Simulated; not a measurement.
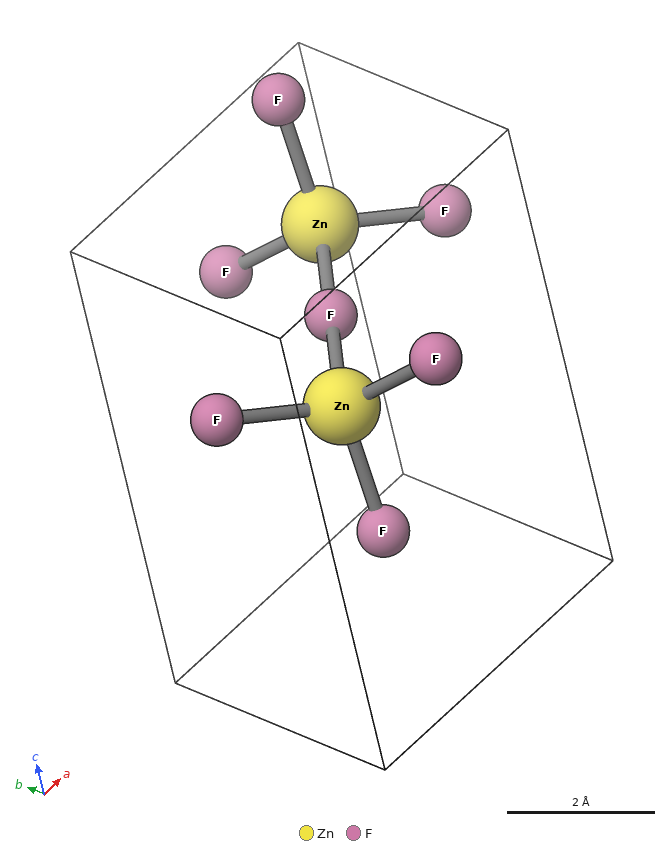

Ball-and-stick drawing of the structure, looking slightly off an axis. Lines trace the edges of the simulation cell. Some atoms of the next cells are drawn as well.

```yaml
crystal:
  lattice:
    - [0.00000, 4.42790, 4.42790]
    - [4.42790, 0.00000, 4.42790]
    - [4.42790, 4.42790, 0.00000]
  atoms:
    - { symbol: Zn, position: [0.75000, 0.75000, 0.75000] }
    - { symbol: Zn, position: [0.50000, 0.50000, 0.50000] }
    - { symbol: F, position: [0.62500, 0.62500, 0.62500] }
    - { symbol: F, position: [0.62500, 0.62500, 0.12500] }
    - { symbol: F, position: [0.62500, 0.12500, 0.62500] }
    - { symbol: F, position: [0.12500, 0.62500, 0.62500] }
```

Theory: DFT PBEsol, scalar-relativistic, plane waves, PAW. Numerical settings: plane waves up to 420 eV, 6×6×6 k-mesh, Gaussian smearing of 0.02 eV, no spin polarisation.

Question: Give the Bader charge of each element.

Answer: Zn +1.47 e; F -0.73 e. The transfer is large, as in an ionic solid.

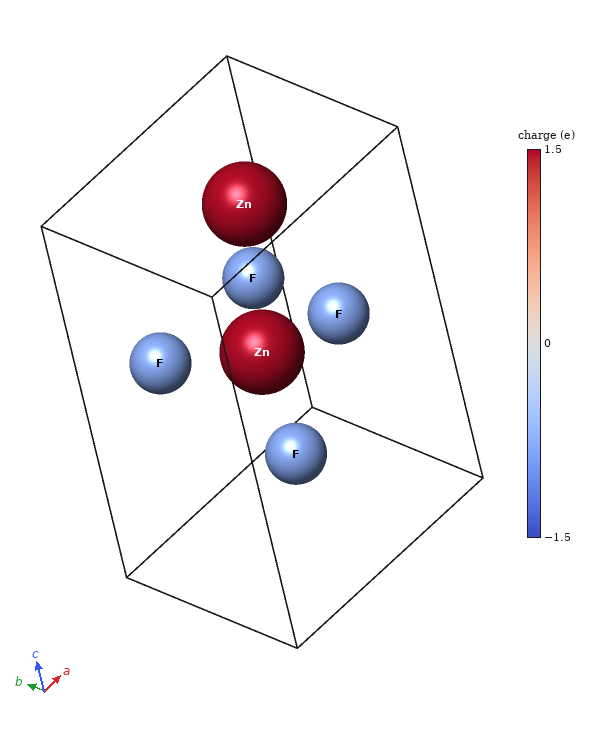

The atoms coloured by those charges.

The cell started as a structure type filled with these elements by a generator (whether the compound takes this form wasn't checked). Earlier steps of the study may have refined or changed the cell and positions. It went into a calculation with the program.

The PBEsol single point behind this (6 atoms in its input) took 78 s of wall time on one thread of Arm Neoverse V1, with a peak memory of 0.58 GiB. Command: `dft run input.yaml --threads 1 --pin off --max-ram 2048MiB --backend cpu --events-out ev --progress --plain --runs-dir out`. The host was shared, and the program was a development build.
